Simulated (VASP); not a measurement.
SiC: geometry relaxation (part 1 of 2)

- system: SiC (F-43m, 2 atoms in the cell)
- method: Kohn-Sham DFT of a periodic cell, LDA, VASP PAW LDA potentials, recommended, no spin polarisation (VASP 6.6.1)

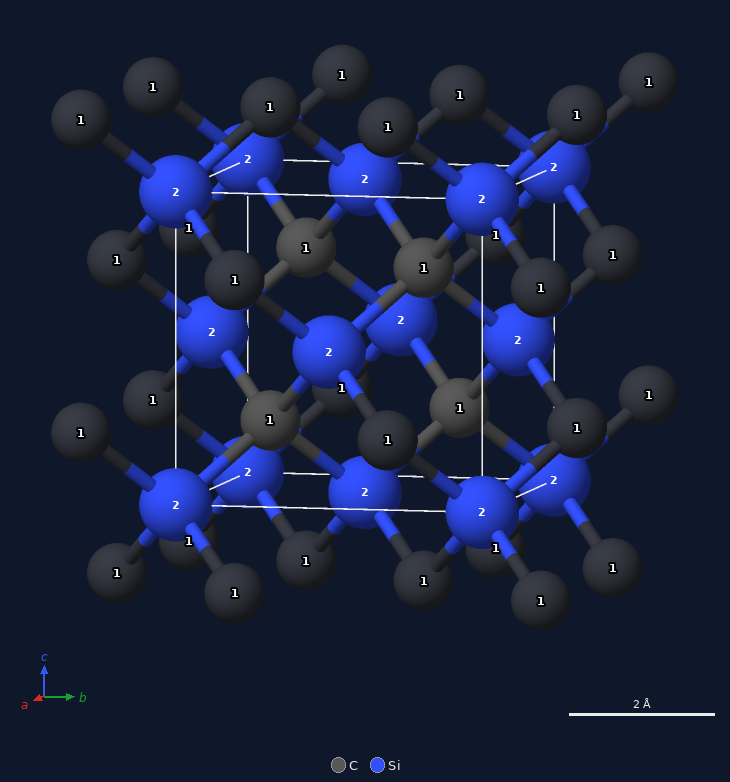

*The input geometry (ball-and-stick view of the cell 4 times as large as that of the calculation, set on its symmetry axes, seen slightly off an axis; neighbours outside the cell are drawn fainter; atoms are numbered from 1 in the order of the input).*

Near neighbours in the crystal (not all of them lie inside the picture): C has 4 Si at 1.89 Å; Si has 4 C at 1.89 Å.

Summary:

| quantity | value |
| --- | --- |
| outcome | converged |
| space group (tolerance 0.01 Å) | F-43m (216) |
| electrons treated | 8 |
| free energy | −16.5596 eV |
| Fermi energy | 9.836 eV |
| gap on the k-point mesh | 1.30 eV |
| pressure | 19.86 GPa |
| final volume | 18.83 Å³ |
| largest force (length of the vector) at the end | under 0.001 eV/Å |
| final cell | a = 2.986 Å, b = 2.986 Å, c = 2.986 Å, α = 60.00°, β = 60.00°, γ = 60.00° |
| hardware | 1 thread of Intel Xeon @ 2.50GHz (Skylake/Cascade Lake), 128 GiB of memory available, shared host |
| wall time | 57 s |
| peak memory | 0.14 GiB |

Notes:

The cell was relaxed to the target pressure of the input; what is minimised is then the enthalpy E + pV. The volume changed by more than 5 % on the plane waves of the start, so the result carries a basis error; a second relaxation from the end is advised.

INCAR:
```
PREC = Accurate ; ENCUT = 600
EDIFF = 1E-6 ; ISMEAR = -1
SIGMA = 0.05 ; LREAL = F
LASPH = T ; NELM = 60
ALGO = Normal ; ISIF = 3
LWAVE = F ; LCHARG = F
IBRION = 2 ; NSW = 40
EDIFFG = -0.01 ; PSTRESS = 200
```

KPOINTS:
```
regular mesh
0
Gamma
  13 13 13
```

POSCAR:
```
SiC
1.0
    0.0000000000      2.1800000000      2.1800000000
    2.1800000000      0.0000000000      2.1800000000
    2.1800000000      2.1800000000      0.0000000000
C Si
1 1
Direct
    0.2500000000      0.2500000000      0.2500000000
    0.0000000000      0.0000000000      0.0000000000
```

Launch command:
```bash
cat potpaw_LDA.64/C/POTCAR potpaw_LDA.64/Si/POTCAR > POTCAR
mpirun -np 1 vasp_std > vasp.out
```

OSZICAR:
```
N       E                     dE             d eps       ncg     rms          rms(c)
DAV:   1     0.576049971357E+01    0.57605E+01   -0.45479E+03  1392   0.957E+02
DAV:   2    -0.182334394854E+02   -0.23994E+02   -0.22739E+02  1920   0.115E+02
DAV:   3    -0.186666100844E+02   -0.43317E+00   -0.43317E+00  1552   0.193E+01
DAV:   4    -0.186683893989E+02   -0.17793E-02   -0.17793E-02  2096   0.135E+00
DAV:   5    -0.186683904899E+02   -0.10910E-05   -0.10910E-05  1560   0.247E-02    0.904E+00
DAV:   6    -0.167332749081E+02    0.19351E+01   -0.84600E+00  1488   0.163E+01    0.395E+00
DAV:   7    -0.166599919945E+02    0.73283E-01   -0.32605E-01  2040   0.416E+00    0.177E+00
DAV:   8    -0.166395788003E+02    0.20413E-01   -0.24880E-02  1480   0.126E+00    0.181E-01
DAV:   9    -0.166393690967E+02    0.20970E-03   -0.96716E-04  2088   0.250E-01    0.910E-02
DAV:  10    -0.166393768692E+02   -0.77725E-05   -0.89763E-05  1584   0.675E-02    0.249E-02
DAV:  11    -0.166393768441E+02    0.25111E-07   -0.40527E-06  1904   0.139E-02
   1 F= -.14052839E+02 E0= -.14052839E+02  d E =-.140528E+02
       N       E                     dE             d eps       ncg     rms          rms(c)
DAV:   1    -0.162203968647E+02    0.41898E+00   -0.16321E+01  1432   0.379E+01    0.492E+00
DAV:   2    -0.159340963044E+02    0.28630E+00   -0.62655E-01  1608   0.567E+00    0.248E+00
DAV:   3    -0.158689220419E+02    0.65174E-01   -0.12394E-01  1656   0.248E+00    0.496E-01
DAV:   4    -0.158609122354E+02    0.80098E-02   -0.10360E-02  1600   0.691E-01    0.255E-01
DAV:   5    -0.158605321935E+02    0.38004E-03   -0.36126E-04  1784   0.154E-01    0.183E-01
DAV:   6    -0.158605113049E+02    0.20889E-04   -0.15251E-05  1776   0.364E-02    0.202E-02
DAV:   7    -0.158605086253E+02    0.26796E-05   -0.53021E-06  1784   0.151E-02    0.115E-02
DAV:   8    -0.158605085713E+02    0.53975E-07   -0.17130E-07   752   0.354E-03
   2 F= -.13822278E+02 E0= -.13822278E+02  d E =0.230560E+00
       N       E                     dE             d eps       ncg     rms          rms(c)
DAV:   1    -0.166942292579E+02   -0.83372E+00   -0.53524E+00  1448   0.199E+01    0.279E+00
DAV:   2    -0.165924269709E+02    0.10180E+00   -0.25450E-01  1504   0.346E+00    0.150E+00
DAV:   3    -0.165705979805E+02    0.21829E-01   -0.36888E-02  1760   0.135E+00    0.400E-01
DAV:   4    -0.165671741961E+02    0.34238E-02   -0.46645E-03  1592   0.432E-01    0.102E-01
DAV:   5    -0.165670642681E+02    0.10993E-03   -0.13286E-04  1768   0.936E-02    0.864E-02
DAV:   6    -0.165670560102E+02    0.82579E-05   -0.53612E-06  1744   0.231E-02    0.131E-02
DAV:   7    -0.165670541620E+02    0.18481E-05   -0.39749E-06  1400   0.118E-02    0.709E-03
DAV:   8    -0.165670541465E+02    0.15505E-07   -0.10420E-07   736   0.299E-03
   3 F= -.14208564E+02 E0= -.14208564E+02  d E =-.155725E+00
       N       E                     dE             d eps       ncg     rms          rms(c)
DAV:   1    -0.165596282306E+02    0.74259E-02   -0.29133E-03  1408   0.475E-01    0.629E-02
DAV:   2    -0.165595745479E+02    0.53683E-04   -0.13130E-04  1568   0.785E-02    0.324E-02
DAV:   3    -0.165595629163E+02    0.11632E-04   -0.19690E-05  1712   0.313E-02    0.798E-03
DAV:   4    -0.165595611615E+02    0.17548E-05   -0.24341E-06  1368   0.981E-03    0.279E-03
DAV:   5    -0.165595611070E+02    0.54484E-07   -0.64188E-08   704   0.218E-03
   4 F= -.14208810E+02 E0= -.14208810E+02  d E =-.155971E+00
```

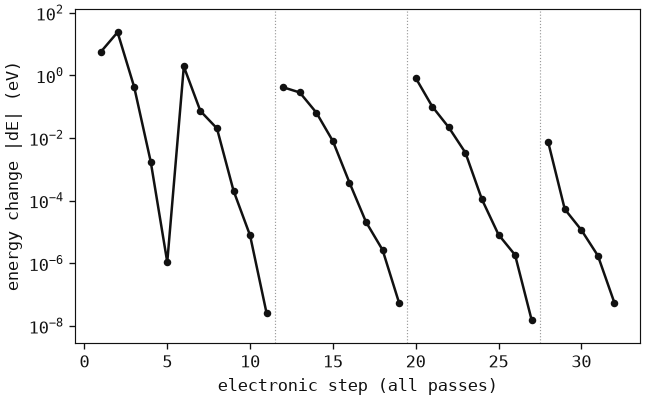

*Convergence of the self-consistent field: energy change |dE| against the electronic step. Each stretch between dotted lines is the SCF of one geometry step of a relaxation.*

The 4 ionic steps take 5 to 11 electronic steps each. The density is held fixed in the first few steps, and dE rises again when its update begins.

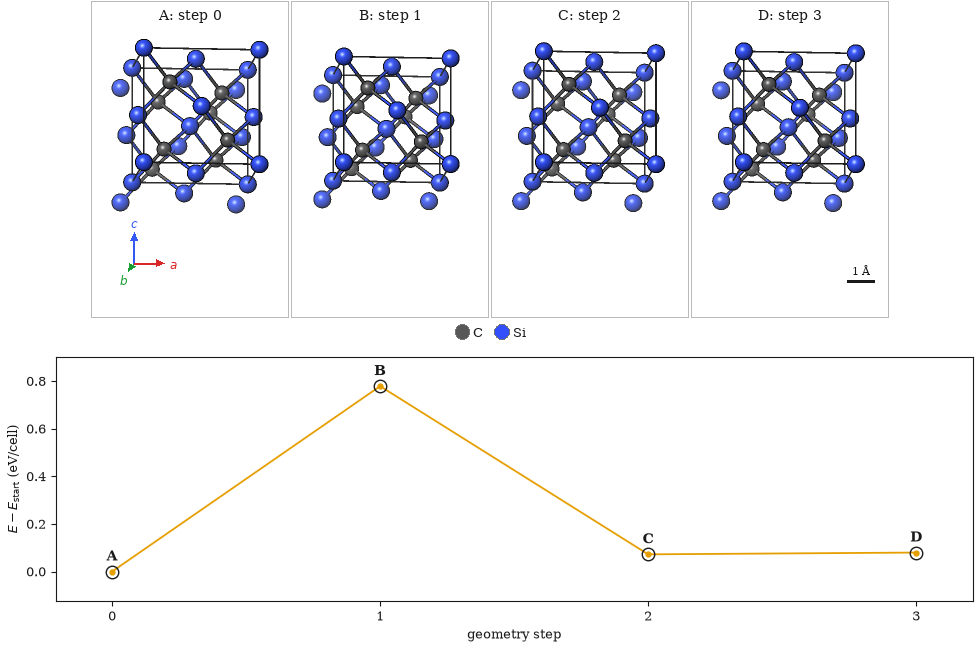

*Frames of the relaxation (ball-and-stick view of the cell 4 times as large as that of the calculation, set on its symmetry axes, repeated 1 × 2 × 1, seen at an oblique angle) above the curves, on which the letters mark them (steps are counted from 0).*

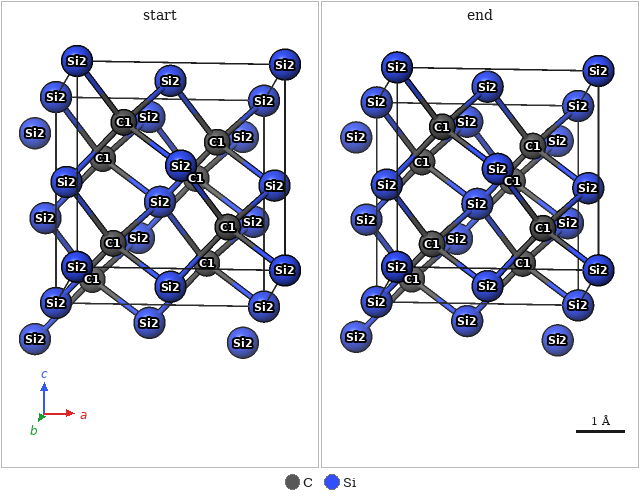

*Before (left) and after (right) the relaxation, at one scale (ball-and-stick view of the cell 4 times as large as that of the calculation, set on its symmetry axes, repeated 1 × 2 × 1, seen at an oblique angle).*

No atom moves by more than 0.005 Å relative to the cell. The drawn cell changes as follows: a = b = c 4.360 → 4.223 Å (−3.1 %); the volume changes by −9.1 %. Among the contacts that change: C1–Si2 1.888 → 1.829 Å. The space group stays F-43m (No. 216). The energy rises by 79.8 meV per cell of the calculation in 3 geometry steps. All forces vanish by symmetry, so only the cell relaxes. (Atoms are counted from 1 in the order of the input.)

Parts of OUTCAR:
```
PREC = Accurate
   ENCUT = 600
   EDIFF = 1E-6
   ISMEAR = -1
   LREAL = F
   LASPH = T
   NELM = 60
   ISIF = 3
   IBRION = 2
   NSW = 40
   EDIFFG = -0.01
   PSTRESS = 200

 ion  position               nearest neighbor table
   1  0.250  0.250  0.250-   2 1.89   2 1.89   2 1.89   2 1.89
   2  0.000  0.000  0.000-   1 1.89   1 1.89   1 1.89   1 1.89

  LATTYP: Found a face centered cubic cell.
 ALAT       =     4.3600000000

  Lattice vectors:

 A1 = (   0.0000000000,   2.1800000000,   2.1800000000)
 A2 = (   2.1800000000,   0.0000000000,   2.1800000000)
 A3 = (   2.1800000000,   2.1800000000,   0.0000000000)

Analysis of symmetry for initial positions (statically):
=====================================================================
 Subroutine PRICEL returns:
 Original cell was already a primitive cell.

 Routine SETGRP: Setting up the symmetry group for a
 face centered cubic supercell.

 Subroutine GETGRP returns: Found 24 space group operations
 (whereof 24 operations were pure point group operations)
 out of a pool of 48 trial point group operations.

The static configuration has the point symmetry T_d .

Analysis of symmetry for dynamics (positions and initial velocities):
=====================================================================
 Subroutine PRICEL returns:
 Original cell was already a primitive cell.

 Routine SETGRP: Setting up the symmetry group for a
 face centered cubic supercell.

 Subroutine GETGRP returns: Found 24 space group operations
 (whereof 24 operations were pure point group operations)
 out of a pool of 48 trial point group operations.

The dynamic configuration has the point symmetry T_d .

 Subroutine INISYM returns: Found 24 space group operations
 (whereof 24 operations are pure point group operations),
 and found     1 'primitive' translations

----------------------------------------------------------------------------------------

                                     Primitive cell

  volume of cell :      20.7205

  direct lattice vectors                    reciprocal lattice vectors
     0.000000000  2.180000000  2.180000000    -0.229357798  0.229357798  0.229357798
     2.180000000  0.000000000  2.180000000     0.229357798 -0.229357798  0.229357798
     2.180000000  2.180000000  0.000000000     0.229357798  0.229357798 -0.229357798

  length of vectors
     3.082985566  3.082985566  3.082985566     0.397259360  0.397259360  0.397259360

  position of ions in fractional coordinates (direct lattice)
     0.250000000  0.250000000  0.250000000
     0.000000000  0.000000000  0.000000000

  ion indices of the primitive-cell ions
   primitive index   ion index
                 1           1
                 2           2

----------------------------------------------------------------------------------------

 KPOINTS: regular mesh

Automatic generation of k-mesh.
 Grid dimensions read from file:
 generate k-points for:   13   13   13

 Generating k-lattice:

  Cartesian coordinates                     Fractional coordinates (reciprocal lattice)
    -0.017642908  0.017642908  0.017642908     0.076923077  0.000000000  0.000000000
     0.017642908 -0.017642908  0.017642908     0.000000000  0.076923077  0.000000000
     0.017642908  0.017642908 -0.017642908     0.000000000  0.000000000  0.076923077

  Length of vectors
     0.030558412  0.030558412  0.030558412

  Shift w.r.t. Gamma in fractional coordinates (k-lattice)
     0.000000000  0.000000000  0.000000000

 Subroutine IBZKPT returns following result:
 ===========================================

 Found     84 irreducible k-points:

 Following reciprocal coordinates:
            Coordinates               Weight
  0.000000  0.000000  0.000000      1.000000
  0.076923  0.000000  0.000000      8.000000
  0.153846  0.000000  0.000000      8.000000
  0.230769  0.000000  0.000000      8.000000
  0.307692  0.000000  0.000000      8.000000
  0.384615  0.000000  0.000000      8.000000
  0.461538  0.000000  0.000000      8.000000
  0.076923  0.076923  0.000000      6.000000
  0.153846  0.076923  0.000000     24.000000
  0.230769  0.076923  0.000000     24.000000
  0.307692  0.076923  0.000000     24.000000
  0.384615  0.076923  0.000000     24.000000
  0.461538  0.076923  0.000000     24.000000
 -0.461538  0.076923  0.000000     24.000000
 -0.384615  0.076923  0.000000     24.000000
 -0.307692  0.076923  0.000000     24.000000
 -0.230769  0.076923  0.000000     24.000000
 -0.153846  0.076923  0.000000     24.000000
 -0.076923  0.076923  0.000000     12.000000
  0.153846  0.153846  0.000000      6.000000
  0.230769  0.153846  0.000000     24.000000
  0.307692  0.153846  0.000000     24.000000
  0.384615  0.153846  0.000000     24.000000
  0.461538  0.153846  0.000000     24.000000
 [... further k-points ...]
   k-points           NKPTS =     84   k-points in BZ     NKDIM =     84   number of bands    NBANDS=      8
   number of dos      NEDOS =    301   number of ions     NIONS =      2
   total plane-waves  NPLWV =  21952
   dimension x,y,z NGX =    28 NGY =   28 NGZ =   28
   dimension x,y,z NGXF=    56 NGYF=   56 NGZF=   56
   ions per type =               1   1
   NGX,Y,Z   is equivalent  to a cutoff of  15.10, 15.10, 15.10 a.u.
   NGXF,Y,Z  is equivalent  to a cutoff of  30.20, 30.20, 30.20 a.u.
 SYSTEM =  unknown system
   PREC   = accura    normal or accurate (medium, high low for compatibility)
   ISTART =      0    job   : 0-new  1-cont  2-samecut
   ICHARG =      2    charge: 1-file 2-atom 10-const
   ISPIN  =      1    spin polarized calculation?
   LNONCOLLINEAR =      F non collinear calculations
   LSORBIT =      F    spin-orbit coupling
   LASPH  =      T    aspherical Exc in radial PAW
   ENCUT  =  600.0 eV  44.10 Ry    6.64 a.u.   6.16  6.16  6.16*2*pi/ulx,y,z
   NELM   =     60;   NELMIN=  2; NELMDL= -5     # of ELM steps
   EDIFF  = 0.1E-05   stopping-criterion for ELM
   LREAL  =      F    real-space projection
   EDIFFG = -.1E-01   stopping-criterion for IOM
   NSW    =     40    number of steps for IOM
   IBRION =      2    ionic relax: 0-MD 1-quasi-New 2-CG
   NFREE  =      1    steps in history (QN), initial steepest desc. (CG)
   ISIF   =      3    stress and relaxation
   ISYM   =      2    0-nonsym 1-usesym 2-fastsym
   POTIM  = 0.5000    time-step for ionic-motion
   TEBEG  =    0.0;   TEEND  =   0.0 temperature during run
   PSTRESS=  200.0 pullay stress
   NELECT =       8.0000    total number of electrons
   NUPDOWN=      -1.0000    fix difference up-down
   EMIN   =  10.00;   EMAX   =-10.00  energy-range for DOS
   EFERMI =   0.00;   METHOD = LEGACY
   ISMEAR =    -1;   SIGMA  =   0.05  broadening in eV -4-tet -1-fermi 0-gaus
   EFERMI_NEDOS =   21; number of points for ismear=-14 and -15
   IALGO  =     38    algorithm
   IMIX   =      4    mixing-type and parameters
     AMIX     =   0.40;   BMIX     =  1.00
     AMIX_MAG =   1.60;   BMIX_MAG =  1.00
  volume/ion in A,a.u.               =      10.36        69.91
  Fermi-wavevector in a.u.,A,eV,Ry     =   1.192079  2.252702 19.334588  1.421052
  Thomas-Fermi vector in A             =   2.328126
   LORBIT       =      0    0 simple, 1 ext, 2 COOP (PROOUT), +10 PAW based schemes
   GGA     = CA    functional components
   LHFCALC =     F    Hartree Fock is set to
   AEXX    =    0.0000 exact exchange contribution
   IVDW    =     0    specifies the selected vdW correction
   LEPSILON=     F    determine dielectric tensor
   LRPA    =     F    only Hartree local field effects (RPA)
 conjugate gradient relaxation of ions
 non-spin polarized calculation
  energy-cutoff  :      600.00
  volume of cell :       20.72
 maximum number of plane-waves:       702
 NGX is ok and might be reduce to    28
   NGX = 13   NGY = 13   NGZ = 13
```
